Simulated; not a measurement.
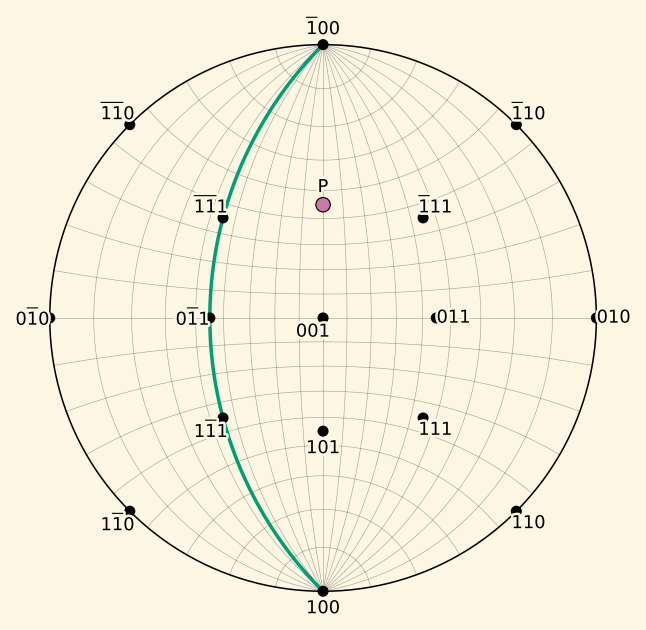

For CsAlF4, the end point of a relaxation with the program, DFT PBE, scalar-relativistic, plane waves, PAW; the starting structure was generated, so it need not be a known form of this composition: stereographic projection of plane normals (upper hemisphere) centred on (0 0 1). The drawing is computed from the coordinates (standard cell, symmetry found to 0.002 Å).

a = 7.391 Å, b = 7.391 Å, c = 7.391 Å, α = 90.00°, β = 90.00°, γ = 90.00°.

Question: Index the pole marked P.

Answer: P is (−1 0 1), 45.0° from the centre.

Question: Which zone does the coloured great circle trace?

Answer: The zone [0 1 1]: its poles satisfy k + l = 0.

Question: What is the angle between the normals of (1 0 0) and (−1 1 0), and what are their d_hkl = 1/|g|?

Answer: 135.0°; d = 7.391 Å and 5.226 Å.

The PBE cell relaxation behind this (6 atoms in its input) needed 3.3 min of wall time on one thread of Arm Neoverse V1, with a peak memory of 0.51 GiB. The host was shared, so the time is rough. The program was a development build.
